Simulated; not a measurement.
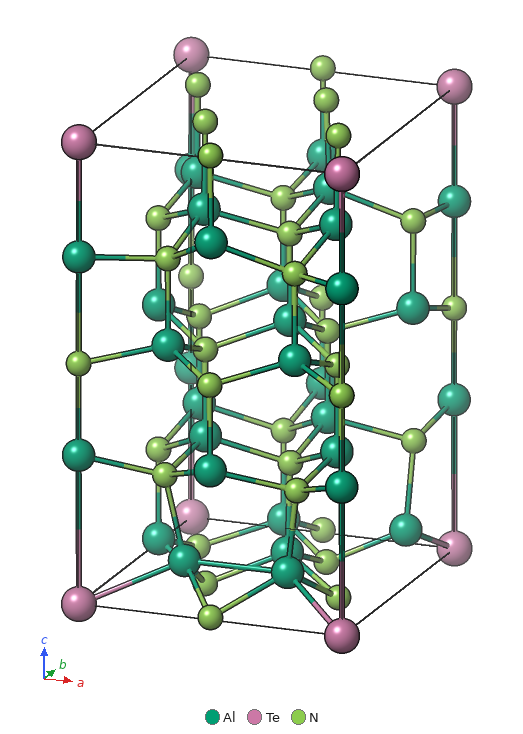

Ball-and-stick representation of a periodic structure, projected slightly off an axis. The wireframe shows the cell (the run's own, in a reduced setting).

Its composition is Al24TeN23. The structure is triclinic, space group P1. In the cell are 24 Al, 1 Te, 23 N, which makes 1 formula unit.

Origin of the cell: a structure as deposited in the Crystallography Open Database, repeated into a supercell with a point defect put in. Earlier steps of the study may have refined or changed the cell and positions. It was the input of a calculation with the program.

At this level of theory the cell isn't at rest (compressed, at 9 GPa), so its distances can differ from those at equilibrium, the more so the softer the solid.

Run time: a run of the calculation behind this (48 atoms in its input) took 4.2 min on 4 threads of Arm Neoverse V2, with a peak memory of 4 GiB. The host was shared, and the program was a development build.
